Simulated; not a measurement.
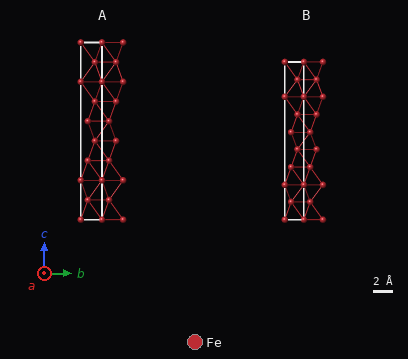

Two geometries of crystalline Fe (built on the samarium (9R)_166 type) (coarse preliminary run), drawn at one scale. One is the start of a relaxation, the other its converged end. The picture is a ball-and-stick view of the conventional cell (3 times the calculation's cell), repeated 1 × 2 × 1 with one cell outlined, seen along the a axis. Lengths and directions refer to the drawn axes.

Computed with DFT PBEsol, scalar-relativistic, plane waves, PAW. (plane-wave cutoff 420 eV; k-point mesh 9 × 9 × 9; occupations gaussian; smearing width 0.1 eV; collinear spin; cell and atoms relaxed; force threshold 0.04 eV/Å; at most 70 steps)

> Which of the two is the end point?

Structure B is the relaxed one. Case: samarium (9R) type (R-3m, No. 166). After 7 accepted moves (9 points after the start) the energy has fallen by 1.272 eV per cell of the calculation. Largest force component: 0.00032 eV/Å at the start, 0.0003 eV/Å at the end. The pressure goes from −21.14 to 0.02 GPa. The line search rejected the trial step at point 3 of the run, counted from 0. The SCF was repeated once at an unchanged geometry on a basis and grid sized afresh for the cell, which shifted the energy by 5.2 meV per cell of the calculation at most. The largest moves relative to the cell, 0.024 Å, are those of Fe atoms. Cell: a = b 2.694 → 2.425 Å (−10.0 %), c 19.527 → 17.381 Å (−11.0 %). Volume −27.9 %. Among the contacts that change: Fe–Fe 2.669 → 2.346 Å, Fe–Fe 2.694 → 2.425 Å, Fe–Fe 2.670 → 2.405 Å. The space group stays R-3m (No. 166). The program noted that the starting moments weren't kept. The run may lie on a higher electronic state than the lowest, so the end point isn't shown to be the ground-state structure. The run took about 5 core-minutes on a shared host.
